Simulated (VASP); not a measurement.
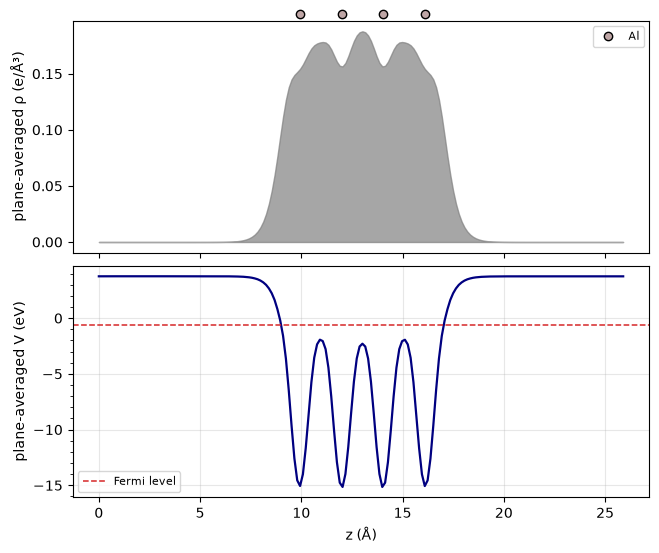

Figure 1: Al (slab). Plane average of the electrostatic potential energy of an electron and of the valence pseudo-density across the slab. Circles mark the heights of the atoms.

These are results of VASP 6.6.1, Kohn-Sham DFT of a periodic cell, PBE, VASP PAW PBE potentials, recommended, not measurements.

The density is the valence pseudo-density of a PAW calculation; it isn't the true density close to the nuclei.

> How far above the Fermi level of the calculation is the vacuum level?

4.3 eV.

> How thick is the slab, and how wide the vacuum?

The outermost nuclei are 6.2 Å apart, in 4 atomic planes; the rest of the cell's height, 19.8 Å, is vacuum.

Run time: the VASP run behind this took 70 s of wall time on 2 MPI ranks of Intel Xeon Platinum 8259CL (Skylake/Cascade Lake). Command: `mpirun -np 2 vasp_std > vasp.out`. The host was shared, so the time is rough.
